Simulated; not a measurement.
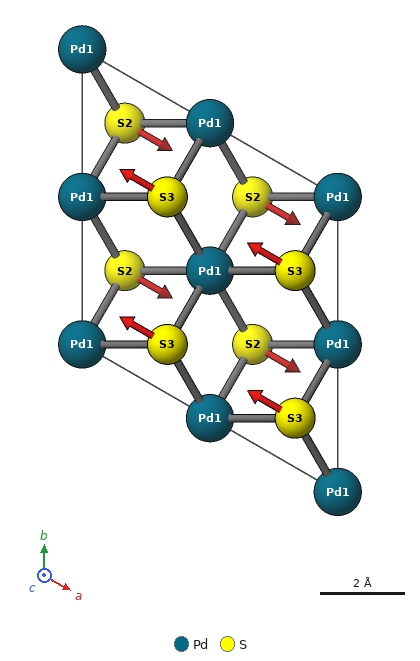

The lowest optical mode of a free-standing layer of PdS₂ (a generated structure), space group P-3m1 (No. 164), at the zone centre. The red arrows give the relative displacements of the atoms. The picture is a ball-and-stick view of the 2 × 2 repeat of the cell, outlined in the plane, without the vacuum, seen along the c axis.

Computed with DFT PBE, scalar-relativistic, plane waves, PAW. Set-up: plane-wave cutoff 420 eV; k-point mesh 12 × 12 × 1; occupations fixed; no spin polarisation.

Frequencies are those without the non-analytic (LO–TO) term.

### Is this crystal at a minimum with respect to the drawn distortion?

Yes: this softest mode has a real frequency, and so have all others here. That speaks for this wave vector alone: the rest of the zone wasn't checked in this run. This is the E_g mode (doubly degenerate; one member of the set is drawn) at 7.92 THz, the lowest optical level, Raman-active by symmetry. The Pd atoms stay at rest; all motion is along a of the drawn cell; atoms of one kind move against one another, with no net shift of their sublattice.

The PBE phonon run behind this took 2.7 min of wall time on one thread of Intel Xeon Platinum 8488C (Sapphire Rapids), with a peak memory of 1.2 GiB. The command was `dft run input.yaml --threads 1 --pin off --max-ram 2048MiB --backend cpu --events-out ev --progress --plain --runs-dir out`. The host was shared with other jobs. The program was a development build.
